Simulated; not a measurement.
System: ClO₂ (space group Fm-3m).

How it was computed, with a development build: equation of state of a cubic crystal from periodic Kohn-Sham density functional theory without spin, third-order Birch-Murnaghan fit to the free energies; pressure corrected for the finite basis.

structure type fluorite; atoms in cell 3; space group number 225; lattice centring face-centred primitive; occupation method Fermi–Dirac; datasets soft-1 PAW; density tolerance 1e−07 eV; bands 14; density cutoff ratio 4; search for lower states default.

Settings that differ: r2SCAN: wave cutoff 500 eV, k mesh 11×11×11, occupation width 0.1 eV; PBE: wave cutoff 420 eV, k mesh 36×36×36, occupation width 0.0612 eV.

What does the calculation give for the pressure against volume, with one curve for each functional? The cases: r2SCAN; PBE.

The fitted equilibrium volumes, smallest first, are r2SCAN 11.17, PBE 11.57 Å³/atom. The fitted bulk moduli, smallest first, are PBE 96, r2SCAN 112 GPa. For r2SCAN, the pressure falls from 6.0 GPa at volume 10.64 Å³/atom to −7.0 GPa at 12.03 Å³/atom, and changes sign near 11.17 Å³/atom. For PBE, the pressure falls from 6.9 GPa at volume 10.87 Å³/atom to −4.9 GPa at 12.26 Å³/atom, and changes sign near 11.57 Å³/atom.

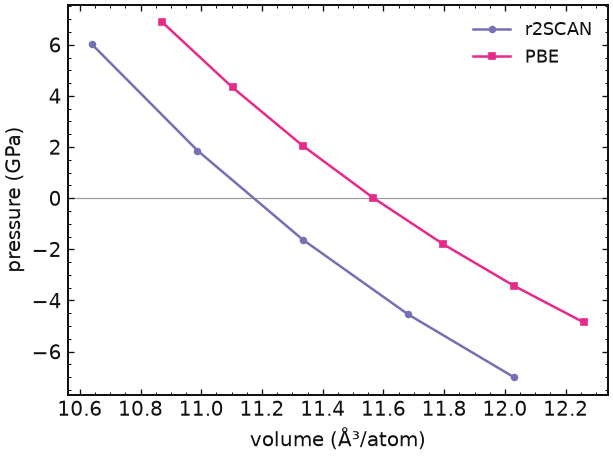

Note: cubic model structure, not the ambient form; modest k-mesh, values are not fully converged in k (r2SCAN).
